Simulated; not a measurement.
# Mending a single-point calculation on LuN

System: LuN (2 atoms in the cell).
Method of run 1: DFT, r2SCAN, plane waves, PAW.

The structure was built on a prototype by a generator. The geometry comes from this level: r2SCAN. Text and figures count atoms from 1; the logs count them from 0 in places.

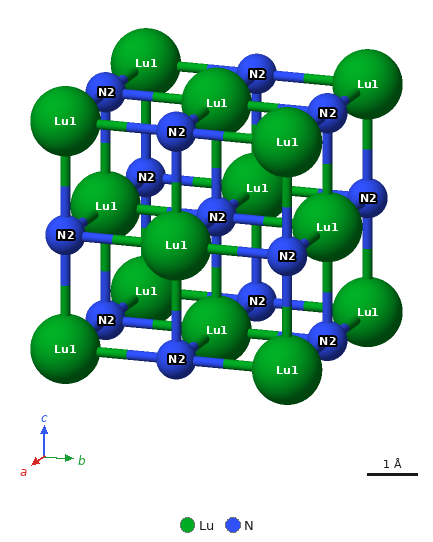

**Figure 1.** The structure (ball-and-stick view of the cell 4 times as large as that of the calculation, set on its symmetry axes, seen slightly off an axis; atoms are numbered from 1 in the order of the input). Near neighbours in the crystal (not all of them lie inside the picture): Lu has 6 N at 2.37 Å; N has 6 Lu at 2.37 Å.

Input file, run 1:
```yaml
crystal:
  lattice:
    - [0.0, 2.3689063958, 2.3689063958]
    - [2.3689063958, 0.0, 2.3689063958]
    - [2.3689063958, 2.3689063958, 0.0]
  atoms:
    - { symbol: Lu, position: [0.0, 0.0, 0.0] }
    - { symbol: "N", position: [0.5, 0.5, 0.5] }
kpoints:
  mp_grid: { grid: [6, 6, 6] }
hamiltonian:
  xc: r2scan
scf:
  occupations: { method: fermi_dirac, width: 0.02 }
  n_extra_bands: 4
  mixing: { beta: 5.0 }
  max_iter: 63
output:
  forces: true
  stress: true
  eigenvalues: true
```

Command:
```bash
dft run input.yaml --threads 4 --pin off --max-ram 3686MiB --backend cpu --events-out ev --progress --plain --runs-dir out
```

Hardware: 4 threads of Arm Neoverse V1, 24 GiB of memory available, shared host.

Output (run 1):
```
Error: invalid value for `scf.mixing.beta`: must be finite and in (0, 1]; got 5
```

Question: What should be changed in this input?

Answer: Some settings of this run were drawn to be unusual or wrong. The program refused the input: “invalid value for `scf.mixing.beta`: must be finite and in (0, 1]; got 5”

A run of the same system that converges differs from this input as follows (lines with − go, lines with + come):
```diff
-  mixing: { beta: 5.0 }
-  max_iter: 63
```

Output, shortened to warnings, some set-up lines, iterations and results (run 2):
```
Basis set: ecut = 500 eV, 645 PW (Γ), exchange–correlation on 100×100×100 points (64 copies of the dense FFT grid, shifted against one another)
Symmetry: 48 space group operations
k-points: 16 of 216
Initial density: superposition of atomic densities (neutral atoms: chi_scale 0, normalization atom), corrected by the library's trained network
[...]
SCF iter   1: F=—  HF=-15132.630702 eV  |F-HF|=—  |Δ(HF+E_count)|=         —  Δρ=1.34e-2  dr2=3.97e-2  dr2_τ=1.11e-1  ethr=1.77e-3  ⟨swp⟩=5.2  Hψ=1708  notcnv=0
SCF iter   2: F=—  HF=-15132.676922 eV  |F-HF|=—  |Δ(HF+E_count)|=   4.62e-2  Δρ=1.09e-2  dr2=1.62e-2  dr2_τ=4.05e-3  ethr=1.32e-4  ⟨swp⟩=3.9  Hψ=1025  notcnv=0
SCF iter   3: F=—  HF=-15132.660675 eV  |F-HF|=—  |Δ(HF+E_count)|=   1.62e-2  Δρ=4.44e-3  dr2=1.88e-3  dr2_τ=2.48e-4  ethr=5.41e-5  ⟨swp⟩=3.8  Hψ=812  notcnv=0
SCF iter   4: F=—  HF=-15132.660722 eV  |F-HF|=—  |Δ(HF+E_count)|=   4.65e-5  Δρ=1.58e-3  dr2=4.65e-4  dr2_τ=8.89e-5  ethr=6.27e-6  ⟨swp⟩=3.0  Hψ=686  notcnv=0
SCF iter   5: F=—  HF=-15132.660711 eV  |F-HF|=—  |Δ(HF+E_count)|=   1.09e-5  Δρ=3.75e-4  dr2=4.32e-5  dr2_τ=3.28e-6  ethr=1.55e-6  ⟨swp⟩=2.0  Hψ=455  notcnv=0
SCF iter   6: F=—  HF=-15132.660702 eV  |F-HF|=—  |Δ(HF+E_count)|=   8.84e-6  Δρ=2.01e-4  dr2=1.08e-5  dr2_τ=5.62e-7  ethr=1.44e-7  ⟨swp⟩=1.9  Hψ=331  notcnv=0
SCF iter   7: F=—  HF=-15132.660700 eV  |F-HF|=—  |Δ(HF+E_count)|=   1.88e-6  Δρ=3.88e-5  dr2=2.74e-7  dr2_τ=8.20e-8  ethr=3.59e-8  ⟨swp⟩=2.0  Hψ=487  notcnv=0
SCF iter   8: F=-15132.660700 eV  HF=-15132.660700 eV  |F-HF|=2.04e-8  |Δ(HF+E_count)|=   4.89e-9  Δρ=1.24e-5  dr2=2.99e-8  dr2_τ=2.97e-9  ethr=3.33e-10  ⟨swp⟩=6.9  Hψ=1632  …
SCF 1 converged in 8 iterations: F = -15132.660700 eV  dr2 = 2.99e-8
SCF converged after 8 iterations
Free energy (F): -15132.660700 eV
Harris-Foulkes:  -15132.660700 eV  (|F-HF|=2.04e-8)
Internal energy: -15132.660643 eV  (E = F + TS)
E sigma→0 (E₀):  -15132.660672 eV
Entropy (-TS):   -0.000057 eV (-0.028 meV/atom)
Fermi energy:    16.977499 eV
--- Per-component energies (eV) ---
  E_band       = 147.340202
  E_kinetic    = 554.733689
  E_local      = -6134.700128  (includes V_loc(G=0)·N_el)
  E_nonlocal   = 613.367762
  E_hartree    = 2565.457343
  E_xc         = -277.346801
  E_vxc        = -380.873848  (∫ρ·V_xc dr)
  E_paw        = -7512.012889  (= ΣΔE_a)
  E_vpaw       = 343.114701  (= ΣTr[D̂ρ^β])
  E_aug_tail   = 0.000038  (compensation charges beyond the density's cutoff)
  E_vtau       = 20.786650  (kinetic-family band-sum trace: ∫τ·v_τ [+ j·A + Jᵃ·Aᵃ] dr)
  E_ewald      = -4942.807614
  E_core_change = 0.647958  (= ΣΔE_core)
  E_smearing   = -0.000057  (= −TS)
  E_closure    = 0.000000  (closes the sum)
  Σ components = -15132.660700   (vs F -15132.660700, Δ=0.00e0)
--- Forces (eV/Å), atoms counted from 1 ---
  atom   1  Lu    -0.00000000     0.00000000    -0.00000000
  atom   2  N      0.00000000    -0.00000000     0.00000000
  max |Σ_I F_I| component: 8.74e-30 eV/Å
--- Stress (GPa, compression-positive) ---
        0.138740       0.000000       0.000000
        0.000000       0.138740       0.000000
       -0.000000      -0.000000       0.138740
  P = ⅓ Tr σ = 0.1387 GPa (1.387 kbar)
```

The two runs side by side:

```tsv
quantity	run 1	run 2
outcome	refused	converged
free energy per atom (eV)	–	−7566.3303
gap on the mesh (eV)	–	0.19
pressure (GPa)	–	0.14
volume per atom (Å³)	–	13.29
largest force (eV/Å)	–	0.000
SCF iterations	–	8
irreducible k-points	–	16
plane waves at Γ	–	645
```
